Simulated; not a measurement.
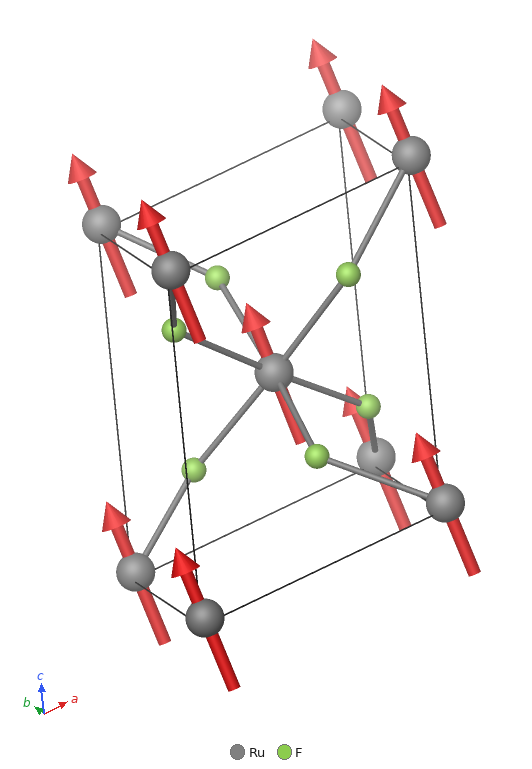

We look at a ball-and-stick model of the crystal slightly off an axis. The cell (the run's own, in a reduced setting) is outlined; an atom on or near a face, edge or corner is repeated at each equivalent position. Arrows are the site magnetic moments above 0.25 μB (those induced on non-metal atoms are left out); longer means larger, in their computed directions (spin part only); red points roughly along the largest moment (counted as +), blue roughly against it and purple across it.

This is the state reached for RuF₃. Setup: DFT, PAW plane waves, PBEsol, spin-orbit; 420 eV cutoff, k-points about 0.34 Å⁻¹ apart, Fermi-Dirac smearing of 0.1 eV, spinor wavefunctions.

Read the magnetic state from the picture.

Answer. Ferromagnetic (within this cell). Site moments: 2 Ru +0.6 μB. The net spin moment of the whole cell is 1.7 μB, including what lies between the atoms and on sites without an arrow.

Note that this is a known structure type with the cell strained and the atoms shaken on purpose, and that it hasn't been relaxed. It went into a calculation with the program.

At this level of theory the cell isn't at rest (compressed, at 7 GPa and force components up to 3.2 eV/Å), so its distances can differ from those at equilibrium, the more so the softer the solid, and its magnetic state may change on relaxation.

Cost: the run behind this (8 atoms in its input) needed 4.3 min of wall time on 4 threads (processor not recorded). The program was a development build.
